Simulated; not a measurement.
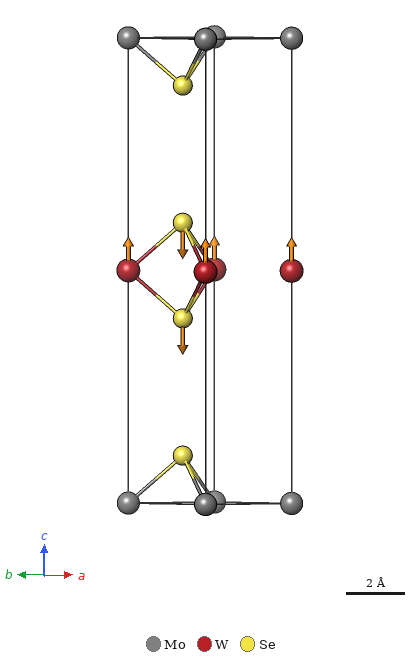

Lattice vibrations of solid MoWSe₄ (a generated structure), space group P-6m2 (No. 187), at the zone centre. The optical levels lie at 2i (×2), 7, 162 (×2), 168 (×2), 235, 239 (×2), 242, 277 (×2), 299, 343 cm⁻¹. One mode is drawn. The orange arrows give the relative displacements of the atoms. Style: ball-and-stick. Shown: the cell of the calculation, from a free direction.

Level of theory: DFT PBE, scalar-relativistic, plane waves, PAW. (plane-wave cutoff 420 eV; k-point mesh 12 × 12 × 2; occupations fixed; no spin polarisation)

Frequencies are those without the non-analytic (LO–TO) term.

Q: Which of these frequencies is the drawn mode's?

A: The level at 299 cm⁻¹. This is the A₂″ mode, optical level 9 of 10, counted from below, infrared-active by symmetry. The Mo atoms hardly move; all motion is along c; the kinetic energy is shared as Se 54 %, W 46 %. Its infrared intensity is 0.021 (D/Å)²/amu.

Limits of the set-up: without a dispersion correction the spacing of layers or molecules that only dispersion holds together is unreliable.

The PBE phonon run behind this took 19 min (wall time) on 4 threads of Intel Xeon Platinum 8259CL (Skylake/Cascade Lake), with a peak memory of 3.3 GiB. The command was `dft run input.yaml --threads 4 --pin off --max-ram 8192MiB --backend cpu --events-out ev --progress --plain --runs-dir out`. The host was shared, and the program was a development build.
